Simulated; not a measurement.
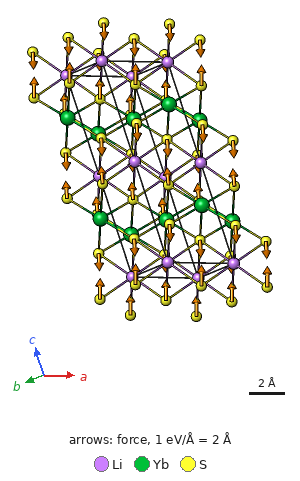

Starting geometry of crystalline LiYbS₂ (a generated structure, set up in R-3m) with the computed forces as orange arrows. The picture is a ball-and-stick view of the cell of the calculation, seen from a free direction.

The start is a swapped structure.

Computed with an electronic-structure code, DFT, PAW plane waves, PBE+U. Set-up: plane-wave cutoff 420 eV; k-point mesh 6 × 6 × 3; occupations fermi dirac; smearing width 0.0189 eV; collinear spin; U = 6.75 eV on Yb f; cell and atoms relaxed; at most 80 steps.

### Is this structure relaxed? If not, where do the atoms go?

It isn't relaxed: the largest force vector, on an S atom, is 0.64 eV/Å. The atoms end up moving mostly along the starting forces (cosine between the two patterns 0.99). The atom that moves furthest relative to the cell is an S atom (0.084 Å along [1 −2 2]). Largest moves by element: S 0.084 Å, Li 0.014 Å, Yb 0.006 Å. The drawn cell changes as follows: a = b 3.824 → 3.860 Å (+0.9 %), c 13.400 → 13.036 Å (−2.7 %), α 73.4° → 72.8°, β 106.6° → 107.2°; the volume changes by −1.4 %. Near-neighbour distances that change, for instance: Li–S 2.791 → 2.714 Å, Li–S 2.771 → 2.713 Å, S–Yb 2.651 → 2.695 Å. Bond angles that change, for instance: S–Li–S 93.2° → 89.3°, Li–S–Li 87.0° → 90.7°, S–Li–S 87.4° → 90.7°. The space group (tolerance 0.01 Å) goes from P1 (No. 1) to R-3m (No. 166). Over 5 accepted moves (8 points after the start) the energy falls by 0.109 eV per cell of the calculation. Largest force component: 0.64 eV/Å at the start, 0.00047 eV/Å at the end. Pressure: 1.52 GPa at the start and 0.00 GPa at the end. The line search rejected the trial step at point 1 of the run, counted from 0. The SCF was repeated twice at an unchanged geometry on a basis and grid sized afresh for the cell, which shifted the energy by 1.2 meV per cell of the calculation at most. The program noted that the start was displaced slightly to test its symmetry.

Time and hardware: the run behind this (8 atoms in its input) needed 20 min (wall time) on 2 threads of Arm Neoverse V1. Launch command: `dft run input.yaml --threads 2 --pin off --max-ram 4096MiB --backend cpu --events-out ev --progress --plain --runs-dir out`. The host was shared, so the time is rough. The program was a development build.
